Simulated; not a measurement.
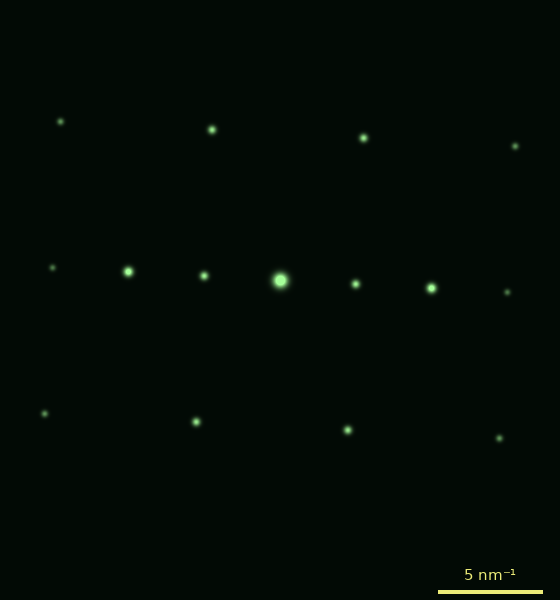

Simulated selected-area electron diffraction pattern (200 kV, kinematic approximation, thin crystal, B = 0.5 Å² for all atoms).

Candidate phases (model or computed cells):
A. Ru, space group P6_3/mmc (No. 194), a = 2.75 Å, c = 8.83 Å (hexagonal axes)
B. Ru, space group P6/mmm (No. 191), a = 4.332 Å, c = 2.733 Å (hexagonal axes)
C. Ru, space group P6_3/mmc (No. 194), a = 2.73 Å, c = 4.30 Å (hexagonal axes)
D. Ru, space group Fm-3m (No. 225), a = 3.79 Å

> Identify the phase and the zone axis.

Candidate B (Ru), along [310] or an equivalent direction. The spots form a rectangular net whose two shortest vectors correspond to d = 2.73 Å and 1.42 Å, 90.0° apart. They index as 0 0 1 and 1 -3 0 (itself too weak to see); no zone of the other candidates with indices up to 3 has this net. Some points of the net are extinct or too weak to see.

Time and hardware: 4 timed runs behind this took 3.8 to 6.2 s of wall time each, on 2 to 4 threads of Intel Xeon 6975P-C (Granite Rapids) or Intel Xeon Platinum 8488C (Sapphire Rapids), where recorded. Some hosts were shared, and the program was a development build.
